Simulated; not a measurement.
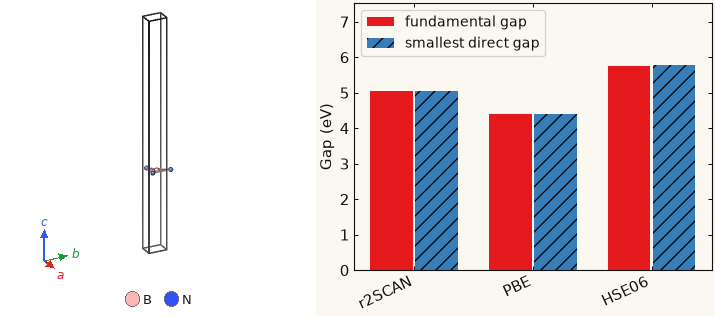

Gaps of BN (slab), 2 atoms in the cell, honeycomb monolayer type, hydrostatic strain +4.0%, at several levels of theory on one cell (plane waves and PAW; edges over the mesh and the special points).

Q: How does the gap depend on the level, and does its kind change?

A: In rising order: PBE 4.40 eV, r2SCAN 5.05 eV and HSE06 5.76 eV. It is direct in r2SCAN and PBE and indirect in the others.

Time and hardware: 3 timed runs behind this took 1.8 to 20 s of wall time each, on 2 threads of AMD EPYC 7R13 (Zen 3), plus one NVIDIA H100 GPU for one of the runs. Shared hosts; development build.
